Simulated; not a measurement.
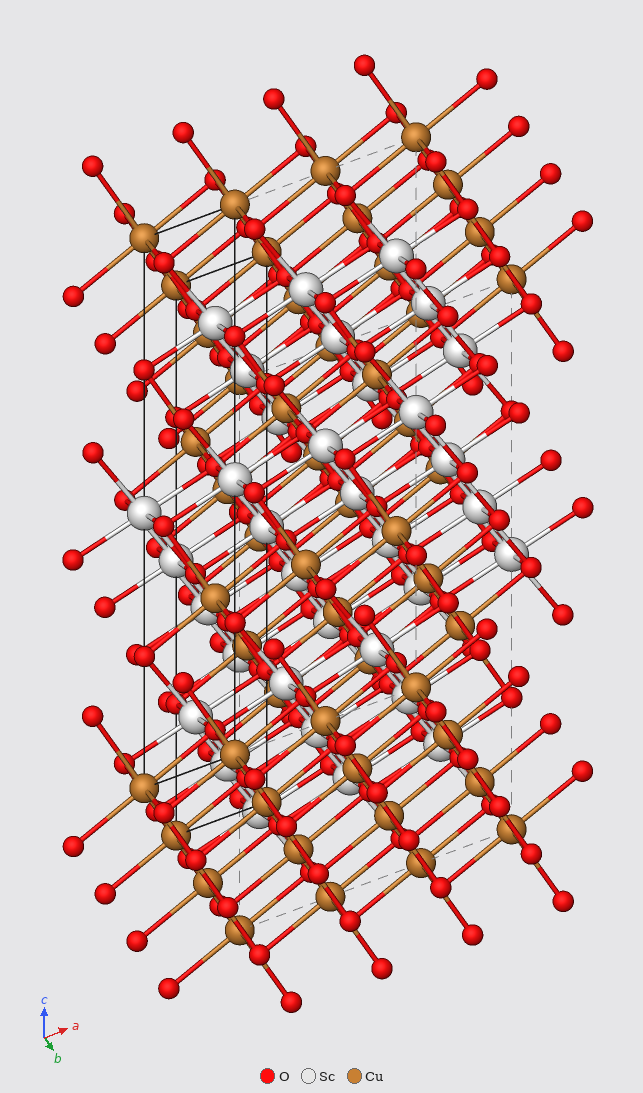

Figure: ball-and-stick view from a general direction. A block of 3×3×1 cells is shown, with one drawn cell (a repeat of the simulation cell) in solid outline. A few atoms beyond the faces are included.

ScCuO2, a = 3.13 Å, b = 3.17 Å, c = 14.77 Å, α = 90.00°, β = 90.00°, γ = 119.63°.

Results below were computed with DFT, HSE06, plane waves, PAW; the settings were E_cut = 420 eV, k-points about 0.39 Å⁻¹ apart, no spin polarisation.

Question: What is the band gap, if any?

Answer: A semiconductor at this level, with a gap of 2.96 eV, indirect; the smallest direct gap is 3.80 eV.

Question: Give the pressure and its sign.

Answer: The computed pressure is 3.2 GPa (compressed: it would expand). The stress isn't hydrostatic: its largest component is 4.6 GPa in size.

The structure comes from a structure type filled with these elements by a generator (whether the compound takes this form wasn't checked). The cell was then strained or its atoms displaced on purpose. An electronic-structure calculation with the program was run on it.

A run of the HSE06 single point behind this (4 atoms in its input) took 5.8 min of wall time on 2 threads of Arm Neoverse N1, with a peak memory of 1.8 GiB. The command was `dft run input.yaml --threads 2 --pin off --max-ram 2211MiB --backend cpu --events-out ev --progress --plain --runs-dir out`. The host was shared, and the program was a development build.
